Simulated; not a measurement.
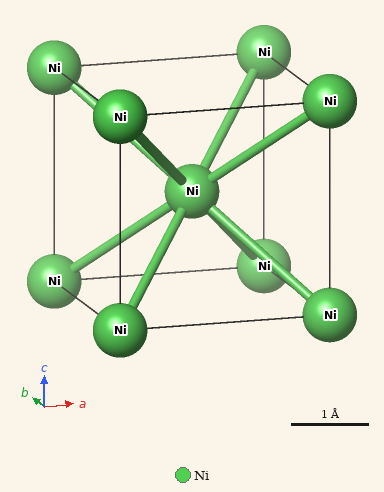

The input geometry (ball-and-stick view of the cell of the calculation, seen slightly off an axis).

Run report: Ni, single-point calculation

The run: single-point calculation of Ni (Im-3m, 2 atoms in the cell). Method and program: DFT, revPBE, plane waves (420 eV) with PAW, scalar-relativistic, spin-polarised.

It belongs to a series of runs on one base structure; here: volume × 1.08. Figures and captions count atoms from 1; the log counts them from 0 in places.

## Output
```
Engine: dft, aarch64-unknown-linux-gnu
Pseudopotentials: kind: paw
Pseudopotential: Ni, paw, valence charge 18, recommended cutoff 420 eV (normal), [file]
Functional definition: revPBE
  parameter kappa = 1.245
  parameter beta = 0.06672455060314922
  exchange = pbe_x(kappa = kappa, mu = beta*pi^2/3)
  correlation = pbe_c(beta = beta)
Crystal: 2 atoms, lattice volume = 24.004 Å³
Basis set: ecut = 420 eV, 461 PW (Γ)
Bands: 23, of which v1, the nominal top of the filled ones, is band 18 counted from 1 (17 counted from 0)
Symmetry: 96 space group operations
Space group: Im-3m (ITA 229), of the structure as read, at distance tolerance 2.9e-5 Å
Magnetic group: BNS 229.140 (UNI 1642), of the structure as read, at distance tolerance 2.9e-5 Å
k-points: 84 of 2197
Non-local potential: Ni, projectors of the file, l = 0: 3, l = 1: 2, l = 2: 3, l = 3: 1
PAW form: soft (Blöchl's): semilocal exchange-correlation on the pseudo side does not see the compensation charge
PAW frozen core: Ni, regenerated for the run's functional, and the local potential with it (the file was generated under x = pbe(κ = 0.804, μ = 0.2195149727645171), c = pbe(β = 0.06672455060314922))
PAW one-centre angular grid: Ni, 590 points (default); XC on 64 Gauss nodes
Initial density: superposition of atomic densities (chi_scale 0.1, normalization cell)
Starting moments: Σ|m| = 1.198 μB on 2 of 2 sites
Initial wavefunctions: pseudopotential atomic-orbital guess
Functional: x = revpbe(κ = 1.245, μ = 0.2195149727645171), c = pbe(β = 0.06672455060314922)
iter 1 solved again at ethr=1.81e-3 eV; its pass at ethr=3.10e-3 eV (dr2=6.51e-1 eV) is discarded
SCF iter   1: F=—  HF=-11686.392611 eV  |F-HF|=—  |Δ(HF+E_count)|=         —  Δρ=4.42e-2 (↑3.00e-2 ↓4.42e-2)  dr2=6.50e-1  dr2_m=2.43e-2  M=-1.109 μB ∫|m|=1.146 μB  β_m=1.00  ethr=1.81e-3  ⟨swp⟩=1.0  Hψ=19290  notcnv=0
preconditioner: auto → none  [metal: Δε(μ)=0.008 eV  Ē_g=9.261 eV  σ=0.050 eV  W_gap=0.04  n_scr=6 (ndim 8)  ℏωp=33.9 eV  f_vac=0.000  D(μ)=4.03/eV (n_scr^D=80)  sad-step TF]
SCF iter   2: F=—  HF=-11686.347418 eV  |F-HF|=—  |Δ(HF+E_count)|=   4.52e-2  Δρ=1.63e-2 (↑7.98e-3 ↓1.63e-2)  dr2=5.20e-2  dr2_m=8.87e-3  M=-1.134 μB ∫|m|=1.229 μB  β_m=1.00  ethr=1.81e-3  ⟨swp⟩=2.5  Hψ=6116  notcnv=0
SCF iter   3: F=—  HF=-11686.343715 eV  |F-HF|=—  |Δ(HF+E_count)|=   3.70e-3  Δρ=9.60e-3 (↑5.59e-3 ↓9.60e-3)  dr2=2.51e-2  dr2_m=1.75e-3  M=-1.150 μB ∫|m|=1.268 μB  β_m=1.00  ethr=1.44e-4  ⟨swp⟩=2.0  Hψ=5567  notcnv=0  defer=5
SCF iter   4: F=—  HF=-11686.337327 eV  |F-HF|=—  |Δ(HF+E_count)|=   6.39e-3  Δρ=3.17e-3 (↑3.17e-3 ↓1.56e-3)  dr2=3.86e-4  dr2_m=9.48e-4  M=-1.168 μB ∫|m|=1.297 μB  β_m=0.30  ethr=6.96e-5  ⟨swp⟩=2.2  Hψ=5060  notcnv=0  defer=5
Mixer restart at iter 4: flushing history
spin-set hold released at iteration 4 (site moments contracting): the magnetisation degrees of freedom join the quasi-Newton model from the next iteration; the mixer history was flushed
SCF iter   5: F=—  HF=-11686.345216 eV  |F-HF|=—  |Δ(HF+E_count)|=   7.89e-3  Δρ=3.06e-3 (↑3.06e-3 ↓2.21e-3)  dr2=1.00e-4  dr2_m=1.45e-3  M=-1.178 μB ∫|m|=1.313 μB  β_m=0.59  ethr=1.07e-6  ⟨swp⟩=2.0  Hψ=7050  notcnv=0  defer=5
SCF iter   6: F=—  HF=-11686.356122 eV  |F-HF|=—  |Δ(HF+E_count)|=   1.09e-2  Δρ=5.79e-3 (↑5.79e-3 ↓1.02e-3)  dr2=6.06e-3  dr2_m=1.36e-3  M=-1.216 μB ∫|m|=1.370 μB  β_m=0.65  ethr=2.79e-7  ⟨swp⟩=2.6  Hψ=7445  notcnv=0  defer=5
SCF iter   7: F=—  HF=-11686.356132 eV  |F-HF|=—  |Δ(HF+E_count)|=   9.86e-6  Δρ=4.24e-3 (↑2.44e-3 ↓4.24e-3)  dr2=5.68e-3  dr2_m=2.03e-4  M=-1.216 μB ∫|m|=1.379 μB  β_m=0.55  ethr=2.79e-7  ⟨swp⟩=3.1  Hψ=9412  notcnv=0  defer=8
SCF iter   8: F=—  HF=-11686.355566 eV  |F-HF|=—  |Δ(HF+E_count)|=   5.66e-4  Δρ=2.22e-3 (↑1.25e-3 ↓2.22e-3)  dr2=1.56e-3  dr2_m=5.63e-5  M=-1.219 μB ∫|m|=1.383 μB  β_m=0.78  ethr=2.79e-7  ⟨swp⟩=2.0  Hψ=7481  notcnv=0  defer=8
SCF iter   9: F=—  HF=-11686.355336 eV  |F-HF|=—  |Δ(HF+E_count)|=   2.30e-4  Δρ=4.62e-4 (↑2.44e-4 ↓4.62e-4)  dr2=6.44e-5  dr2_m=2.68e-6  M=-1.222 μB ∫|m|=1.389 μB  β_m=0.89  ethr=2.79e-7  ⟨swp⟩=2.0  Hψ=6828  notcnv=0  defer=8
SCF iter  10: F=—  HF=-11686.355330 eV  |F-HF|=—  |Δ(HF+E_count)|=   6.55e-6  Δρ=4.72e-5 (↑1.78e-5 ↓4.72e-5)  dr2=4.97e-7  dr2_m=6.21e-8  M=-1.223 μB ∫|m|=1.390 μB  β_m=0.94  ethr=1.79e-7  ⟨swp⟩=2.4  Hψ=5408  notcnv=0  defer=8
SCF iter  11: F=-11686.355330 eV  HF=-11686.355330 eV  |F-HF|=6.35e-10  |Δ(HF+E_count)|=   1.75e-8  Δρ=1.77e-6 (↑1.63e-6 ↓1.77e-6)  dr2=1.29e-9  dr2_m=2.30e-10  M=-1.223 μB ∫|m|=1.390 μB  ethr=2.78e-10  ⟨swp⟩=6.5  Hψ=24079  notcnv=0
SCF 1 converged in 11 iterations: F = -11686.355330 eV  dr2 = 1.29e-9
  greatest PAW one-centre occupation: 1.001 electrons in one spin orbital (limit 2), on the Ni atom at site 1 (counted from 0), in its partial waves of l = 1
```

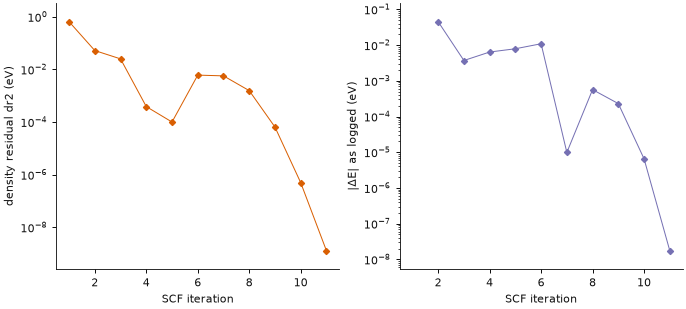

Convergence of the self-consistent field: density residual dr2 and size of the energy change against the SCF iteration. The residual comes down, with one marked jump up, by a factor of about 60, at step 6.

```
SCF converged after 11 iterations
Magnetization: -1.2226 μB (17.3887 up, 18.6113 down)
Absolute magnetization: 1.3916 μB (∫|ρ↑−ρ↓|, with the PAW one-centre terms)
Spin contamination: 0.0167 ħ² per cell (⟨S²⟩ above its minimum at these occupations)
Per-site moments (μB) at R_I (Å): [(-0.6493629842429097, 1.0305050231510149), (-0.6493629842429097, 1.0305050231510149)]
Free energy (F): -11686.355330 eV
Harris-Foulkes:  -11686.355330 eV  (|F-HF|=6.35e-10)
Internal energy: -11686.326175 eV  (E = F + TS)
E sigma→0 (E₀):  -11686.340752 eV
Entropy (-TS):   -0.029155 eV (-14.577 meV/atom)
Fermi energy:    16.048076 eV
--- Per-component energies (eV) ---
  E_band       = -633.051670
  E_kinetic    = 560.945223
  E_local      = -7199.997537  (includes V_loc(G=0)·N_el)
  E_nonlocal   = 1275.173298
  E_hartree    = 3001.460982
  E_xc         = -167.545776
  E_vxc        = -215.695827  (∫ρ·V_xc dr)
  E_paw        = -3270.423324  (= ΣΔE_a)
  E_vpaw       = -1056.396081  (= ΣTr[D̂ρ^β])
  E_aug_tail   = 0.001126  (compensation charges beyond the density's cutoff)
  E_ewald      = -5885.877203
  E_core_change = -0.062964  (= ΣΔE_core)
  E_smearing   = -0.029155  (= −TS)
  E_closure    = 0.000000  (closes the sum)
  Σ components = -11686.355330   (vs F -11686.355330, Δ=0.00e0)
--- Stress (GPa, compression-positive) ---
      -10.129615       0.000000      -0.000000
       -0.000000     -10.129615       0.000000
       -0.000000       0.000000     -10.129615
  P = ⅓ Tr σ = -10.1296 GPa (-101.296 kbar)
--- Band table (eV; the first three rows and the last of 168) ---
  k-point 0 ↑: bands = ["-86.5671", "-86.5244", "-46.9444", "-46.9444", "-46.9444", "-46.8240", "-46.8240", "-46.8240", "7.6621", "12.6892", "12.6892", "14.6646", "14.6646", "14.6646", "15.7199", "15.7199", "16.5087", "16.5087", "16.5087", "25.1756", "25.1756", "25.1756", "30.7359"]
  k-point 1 ↑: bands = ["-86.5664", "-86.5250", "-46.9439", "-46.9425", "-46.9425", "-46.8271", "-46.8257", "-46.8257", "7.7764", "12.7209", "12.7339", "14.6629", "14.6629", "14.6910", "15.6784", "15.7362", "16.4275", "16.4275", "16.4816", "24.2855", "25.3818", "25.3818", "30.7799"]
  k-point 2 ↑: bands = ["-86.5644", "-86.5266", "-46.9422", "-46.9372", "-46.9372", "-46.8357", "-46.8306", "-46.8306", "8.1155", "12.8015", "12.8653", "14.6614", "14.6614", "14.7686", "15.5553", "15.7827", "16.2101", "16.2101", "16.4019", "22.5046", "25.9730", "25.9730", "30.9145"]
  k-point 83 ↓: bands = ["-87.3459", "-87.3458", "-47.7064", "-47.6973", "-47.6973", "-47.6785", "-47.6785", "-47.6694", "13.0304", "13.1203", "13.1203", "13.2488", "13.2488", "13.2752", "15.3089", "15.3089", "15.3095", "15.3095", "21.9021", "22.9379", "22.9379", "24.1509", "24.4374"]
```

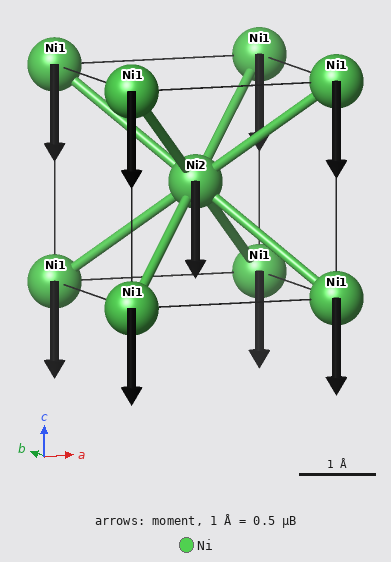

Magnetic moments of the sites as black arrows (ball-and-stick view of the cell of the calculation, seen slightly off an axis; atoms are numbered from 1 in the order of the input); small moments hardly show. The run is collinear, so the axis drawn is arbitrary. Site moments: Ni1, Ni2 (−0.65 μB). They are counted near the atoms and needn't add up to the moment of the cell.

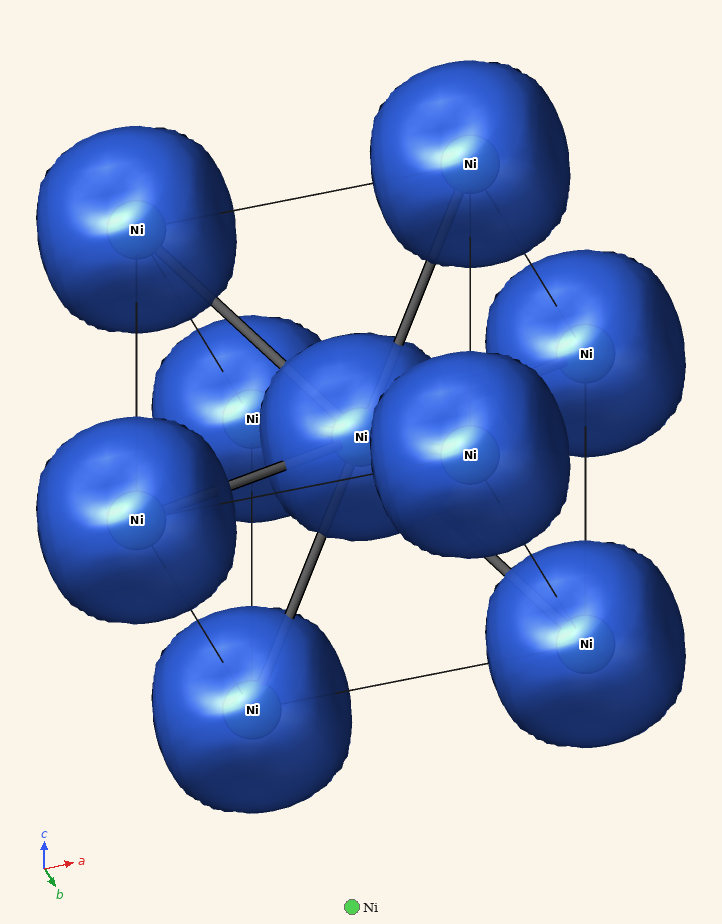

Isosurface of the magnetisation density (up minus down) at −0.03 e/Å³ (blue), seen at an oblique angle. Sticks mark near contacts. The outline is the cell set on symmetry axes. The cell of the calculation (2 atoms) carries 1.2 μB net. In a PAW calculation such maps are meaningful between the atoms, not at the nuclei.

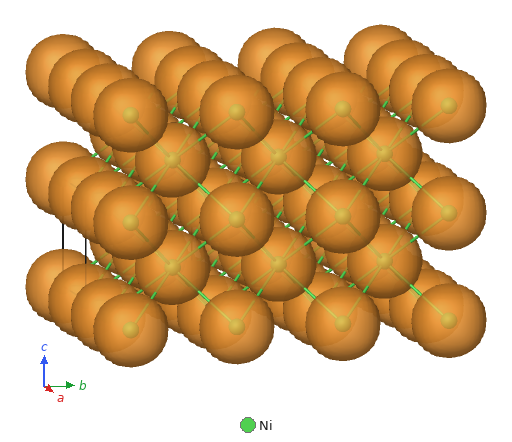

Isosurface of the valence pseudo-density at 0.4 e/Å³ (orange), seen slightly off an axis. Sticks mark near contacts. The outline is the cell set on symmetry axes. At this value the density breaks into separate islands; it holds about 90 % of the electrons treated as valence (semicore included). It is pinched off along the Ni–Ni (2.50 Å) contacts. On the grid the lowest density along these lines, outside the cores, is 0.3 e/Å³ (Ni–Ni, 2.50 Å).

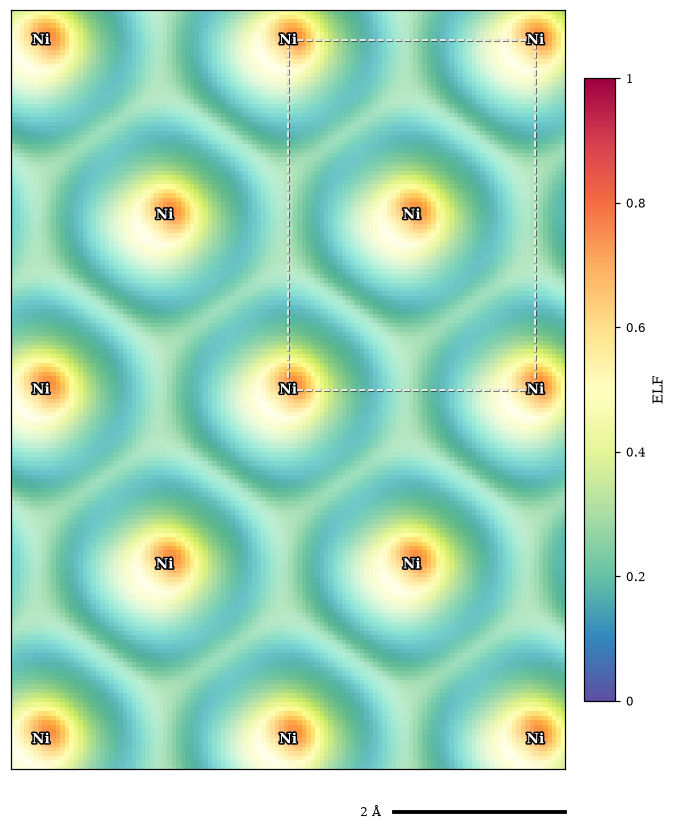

ELF on the (011) plane of the conventional cell. The section cuts through Ni sites. Ni–Ni (2.50 Å): the ELF is about 0.25 at the midpoint; no localised pair between them. The strong features right at Ni lie inside the PAW spheres (semicore, d or f shells) and say nothing about bonding.

The run was set up as follows.

## Input file
```yaml
crystal:
  lattice:
    - [2.8846659516, 0.0, 0.0]
    - [0.0, 2.8846659516, 0.0]
    - [0.0, 0.0, 2.8846659516]
  atoms:
    - { symbol: Ni, position: [0.0, 0.0, 0.0], spin: -0.599 }
    - { symbol: Ni, position: [0.5, 0.5, 0.5], spin: -0.599 }
hamiltonian:
  xc: revpbe
  pseudopotentials:
    kind: paw
    paw:
      Ni: "pseudopotentials/Ni.paw"
basis:
  ecutwfc: 420
  fft_grid_basis: typed
kpoints:
  mp_grid: { grid: [13, 13, 13], shift: [0, 0, 0] }
magnetization:
  spin_polarized: true
scf:
  occupations: { method: fermi_dirac, width: 0.05 }
  lower_state_search: "off"
output:
  stress: true
  write_density: true
  write_potential: true
  elf: true
  volumetric_format: npy
```

Run as:
```bash
dft run input.yaml --threads 2 --pin off --max-ram 5120MiB --backend cpu --events-out ev --progress --plain --runs-dir out
```

## Results in brief

- outcome: converged
- space group (tolerance 0.01 Å): Im-3m (229)
- electrons treated: 36
- free energy: −11686.3553 eV
- Fermi energy: 16.048 eV
- net moment of the cell: −1.22 μB
- integrated absolute moment: 1.39 μB
- pressure: −10.13 GPa
- hardware: 2 threads of Arm Neoverse V2, 24 GiB of memory available, shared host
- wall time: 3.3 s (CPU time 6.3 s)
- peak memory: 0.32 GiB

## Remarks

The cell is under a tension of 10.1 GPa at this level, so it is not at its volume of zero pressure.
